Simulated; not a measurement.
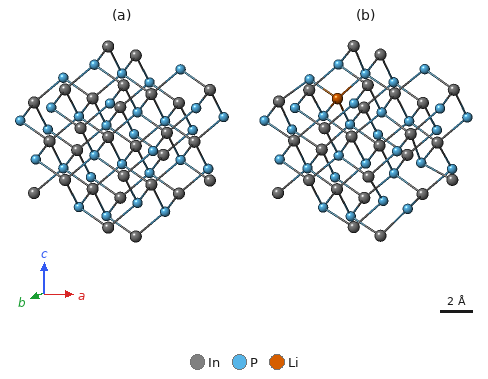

Left: perfect InP. Right: the same region with a pair of point defects, after relaxing the atoms in a supercell of 64 sites. A ball-and-stick model of the atoms within 6.9 Å of one point, seen from a free direction.

Level of theory: DFT, PBEsol, PAW, plane waves. (plane-wave cutoff 420 eV; k-point mesh 1 × 1 × 1; mesh shifted by (0.25, 0.25, 0.25); collinear spin) Fermi-Dirac smearing of 0.01 eV. The axes drawn are those of the host's conventional cell.

Q: What kind of defect was made?

A: An indium atom is replaced by lithium and an indium atom is taken out (a vacancy), the two sites 7.2 Å apart.

The charge state of the cell is 0.

Q: What does the relaxation do around it?

A: In the host the In atom has 4 P at 2.55 Å; the Li atom ends with 4 P at 2.41 to 2.47 Å. Around the empty In site the host had 4 P at 2.55 Å; after relaxation the nearest atoms are 4 P at 2.25 to 2.57 Å. Of the host's atoms, a phosphorus atom moves furthest from its site, by 0.29 Å. The Li atom itself moves about 0.06 Å from where it was put, the exact value depending on how a shift of the host is counted. The cell's net moment is 1.00 μB.

Timing: the PBEsol relaxation behind this (63 atoms in its input) took 6.4 s (wall time) on one NVIDIA GB200 GPU, with 8 threads of Arm Neoverse V2. Launch command: `dft run in.yaml --threads 8 --pin off --max-ram 118750MiB --runs-dir r --events-out ev --progress --plain --backend cuda --devices 0, --max-vram 170GiB`. The machine was shared, so the time is rough. The program was a development build.
